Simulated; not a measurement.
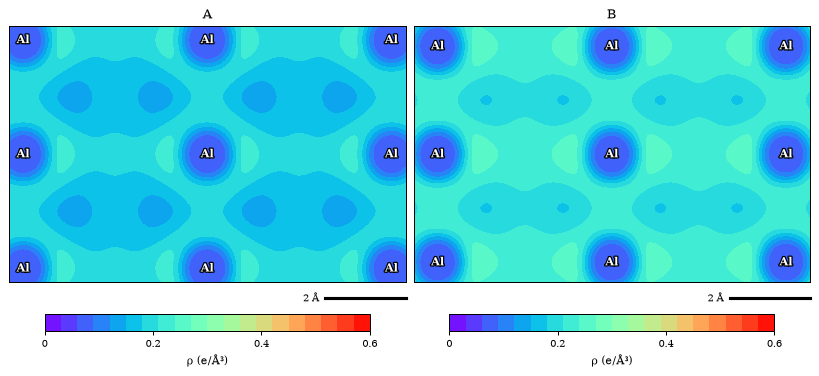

Al. The valence electron density of two cells that differ in size, on the (100) plane of each (indices in the axes of the calculation cell), at one length scale and on one colour scale; one has 14.5 and the other 17.2 Å³ an atom.

The calculation used DFT, r2SCAN, plane waves (500 eV) with PAW, scalar-relativistic.

The larger cell:

```
Al
1.0
     4.57640    0.00000    0.00000
    -2.28820    3.96328    0.00000
     0.00000    0.00000    2.83821
Al
3
Direct
  0.00000 0.00000 0.00000
  0.33333 0.66667 0.50000
  0.66667 0.33333 0.50000
```

The smaller cell: a = 4.329 Å, b = 4.329 Å, c = 2.684 Å, α = 90.00°, β = 90.00°, γ = 120.00°.

Question: Which is the denser cell? Describe the effect of the change.

Answer: Panel B is the smaller cell, by 15 % in volume. From the larger cell to the smaller, one Al–Al contact goes from 2.84 to 2.68 Å, and the density at its midpoint from 0.19 to 0.23 e/Å³; the pressure goes from −3.0 to 14 GPa.

Cost: of two timed runs behind this (r2SCAN equation of state; inputs of 3 atoms), the shorter needed 10 s of wall time and the longer 11 s, on one thread of Intel Xeon Platinum 8259CL (Skylake/Cascade Lake). The hosts were shared, and the program was a development build.
